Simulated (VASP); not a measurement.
Ni

```
Ni
1.0
     2.55803    0.00000    0.00000
    -1.27901    2.21531    0.00000
     0.00000    0.00000    4.00548
Ni
2
Cartesian
  0.0000 1.4769 3.0041
  1.2790 0.7384 1.0014
```

Space group P6₃/mmc; a generated structure, not necessarily the stable one; computed pressure about −7 GPa in this cell.

Theory: VASP, Kohn-Sham DFT of a periodic cell, PBE, VASP PAW PBE potentials, recommended.

What will maps of the valence pseudo-density and electron localisation function show?

Answer. Ni–Ni (2.56 Å): the density is about 0.28 e/Å³ at the midpoint; the ELF is about 0.25 at the midpoint: no localised pair shows between them.

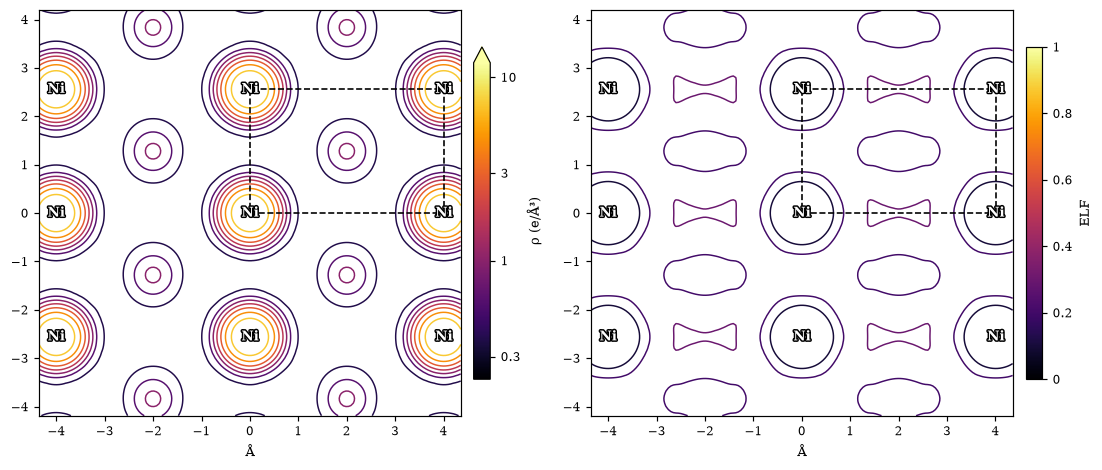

Computed valence pseudo-density and electron localisation function on the (11̄0) plane of the conventional cell, in this order. Atoms just off the plane (Ni, 0.7 Å away) can leave unmarked features too.

Run time: the PBE single point behind this (2 atoms in its input) took 19 s (wall time) on one MPI rank of AMD EPYC 7R13 (Zen 3). Command: `mpirun -np 1 vasp_std > vasp.out`. The host was shared, so the time is rough.
